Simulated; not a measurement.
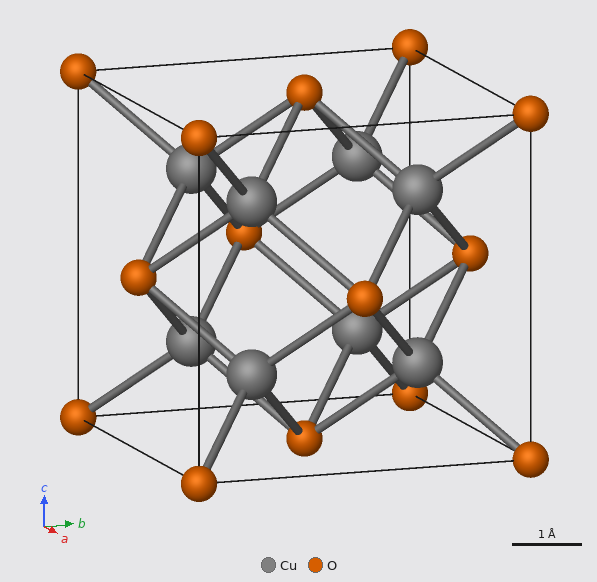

Shown here is a ball-and-stick view of the crystal, taken slightly off an axis. The parallelepiped is the conventional unit cell. Cell: a = 5.17 Å, b = 5.17 Å, c = 5.17 Å, α = 90.00°, β = 90.00°, γ = 90.00°.

The cell started as a structure type filled with these elements by a generator (whether the compound takes this form wasn't checked). Earlier steps of the study may have refined or changed the cell and positions. A calculation with the program used it as input.

**What is this?**

The formula is Cu2O. Space group: Fm-3m (No. 225). Lattice: face-centred cubic. Type of structure: antifluorite. Cell content 8 Cu, 4 O; Z = 4. Each Cu atom is coordinated by four O in a tetrahedral arrangement at about 2.2 Å. The neighbours of O are eight Cu in a cubic arrangement at about 2.2 Å. Some metal-metal contacts may not be counted. The bonds build a three-dimensional framework.

The numbers come from DFT PBE, scalar-relativistic, plane waves, PAW, using a cutoff energy of 420 eV, k-points about 0.13 Å⁻¹ apart, Gaussian smearing of 0.1 eV, no spin polarisation.

**Classify it as metallic or gapped, with the value.**

No gap: in this calculation bands cross the Fermi level.

**Give the Bader charge of each element.**

Cu +0.53 e; O -1.06 e.

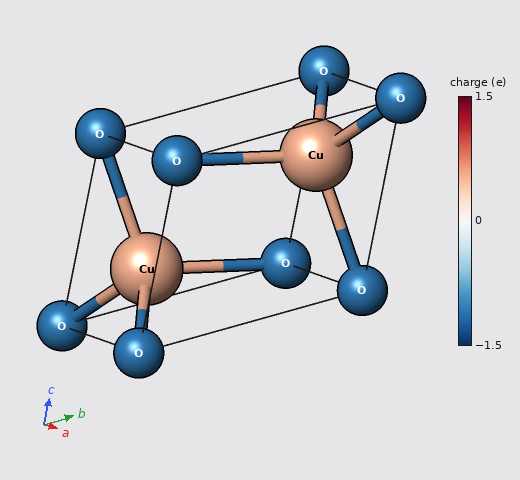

The atoms coloured by those charges. The run's cell of 3 atoms is drawn, so axes and origin can differ from the first picture.

**Is this the optimised geometry for these settings?**

Yes. All forces vanish to within 0.01 eV/Å. The pressure is 0.0 GPa, close to zero.

Timing: the PBE single point behind this (3 atoms in its input) took 34 s (wall time) on one thread of Arm Neoverse V1, with a peak memory of 0.41 GiB. Launch command: `dft run input.yaml --threads 1 --pin off --max-ram 2048MiB --backend cpu --events-out ev --progress --plain --runs-dir out`. The host was shared with other jobs. The program was a development build.
